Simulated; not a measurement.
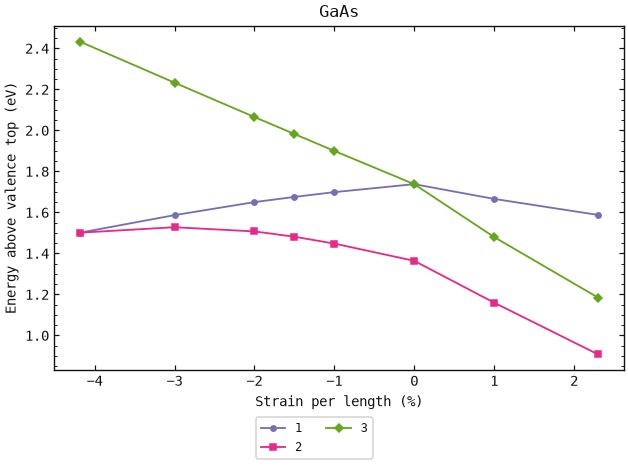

Lowest conduction level at each named k point, counted from the valence-band top at Γ. The curves are numbered.

System: zincblende GaAs, space group F-43m, 2 atoms in the primitive cell, relaxed with r2SCAN; unstrained, cubic a = 5.666 Å. The cell is strained biaxially in the (111) plane; the length along [111] and the atoms are relaxed again with r2SCAN. Points keep the names of the unstrained cell; those that the strain makes unlike carry their directions on the cubic axes x, y, z. Computed with an electronic-structure code: HSE06, built-in PAW set, no spin polarisation, no spin-orbit coupling, 6×6×6 k mesh, 420 eV cutoff, fixed occupations.

Which curve belongs to which k point: L [111], L [1−1−1]/[1−11]/[11−1] and Γ?

Answer. 1 is L [1−1−1]/[1−11]/[11−1]; 2 is Γ; 3 is L [111]. Γ goes from 1.50 through a maximum of 1.53 eV near −3 % to 0.91 eV, L [1−1−1]/[1−11]/[11−1] goes from 1.50 through a maximum of 1.74 eV near 0 % to 1.59 eV and L [111] falls by 1.25 eV.

How does the strain split the L points of the conduction band?

Answer. Unstrained, the L points are equivalent. At −4.18 % the lowest conduction level is 1.50 eV at L [1−1−1]/[1−11]/[11−1] and 2.43 eV at L [111] above the valence top, a splitting of 0.93 eV, or 223 meV for each 1 % of strain on average.

The strain splits the threefold valence top at Γ, and levels count from its highest part. Spin-orbit coupling is left out, which matters for As. The k mesh is thin for exact exchange. The PAW data sets were made with another functional.

Run times: 8 timed runs behind this (HSE06 single point; inputs of 2 atoms) needed 35 s to 6.1 min of wall time each (median 49 s), on 2 to 4 threads of AMD EPYC 7R13 (Zen 3) or Intel Xeon at 2.5 GHz (Skylake/Cascade Lake), where recorded, plus one NVIDIA H100 GPU for 4 of the runs. Launch command of the longest: `dft run input.yaml --threads 2 --pin off --max-ram 2211MiB --backend cpu --events-out ev --progress --plain --runs-dir out`. Some hosts were shared with other jobs. The program was a development build.
